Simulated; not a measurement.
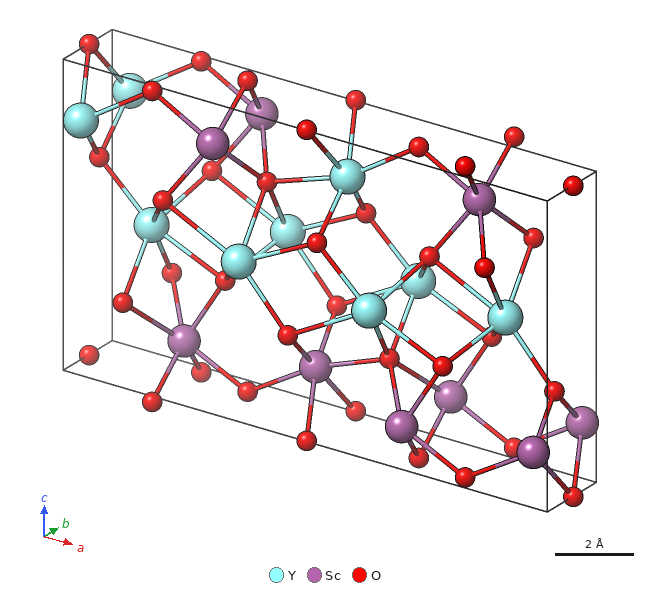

The crystal in a ball-and-stick representation, seen slightly off an axis. The edges of the conventional unit cell are marked.

YScO3, space group Cm (No. 8), a = 13.701 Å, b = 3.337 Å, c = 8.268 Å, α = 90.00°, β = 100.37°, γ = 90.00°. Its origin is a structure type filled with these elements by a generator (whether the compound takes this form wasn't checked). Earlier steps of the study, as a rule a relaxation of our own, may have changed the cell and positions, so they can lie some per cent off the listed ones. The program was used for an electronic-structure calculation on it.

This one geometry was computed with an electronic-structure code (DFT, plane waves, PAW) at five levels of theory: PBE, HSE06, r2SCAN, PBE0 and PBE with spin-orbit coupling. It was relaxed beforehand with r2SCAN.

Q: Which level gives the highest pressure at this volume, and what does that say about its equilibrium volume?

A: Highest: PBE (2.9 GPa) and PBE with spin-orbit coupling (2.9 GPa), which points to the largest equilibrium volume. Lowest, with the smallest volume: HSE06 (-1.0 GPa) and PBE0 (-1.0 GPa). Levels within 0.5 GPa of each other can't be told apart.

Q: How does the band gap change with the level of theory?

A: PBE with spin-orbit coupling: a gap of 3.69 eV, indirect; PBE: a gap of 3.69 eV, indirect; r2SCAN: a gap of 4.19 eV, indirect; HSE06: a gap of 5.29 eV, indirect; PBE0: a gap of 6.04 eV, indirect.

Q: Collect the results in a table.

A:
| level | cutoff (eV) | k-mesh of the run's cell | gap (eV) | pressure (GPa) |
| --- | --- | --- | --- | --- |
| PBE | 420 | 8×8×4 | 3.69 | 2.9 |
| HSE06 | 420 | 4×4×2 | 5.29 | -1.0 |
| r2SCAN | 500 | 8×8×4 | 4.19 | 0.0 |
| PBE0 | 420 | 4×4×2 | 6.04 | -1.0 |
| PBE with spin-orbit coupling | 420 | 8×8×4 | 3.69 | 2.9 |

Gaps are taken on the k-mesh, the band path or extra points of each run.

Run times: 5 timed runs behind this (inputs of 15 atoms) took 9.1 s to 1.8 min of wall time each (median 27 s), on one NVIDIA H100 GPU, with 2 threads of AMD EPYC 7R13 (Zen 3). For example: PBE band structure, 9.1 s; r2SCAN single point, 20 s; HSE06 single point, 93 s; PBE0 single point, 1.8 min. Each time covers all that its run computed. The hosts were shared with other jobs. The program was a development build.
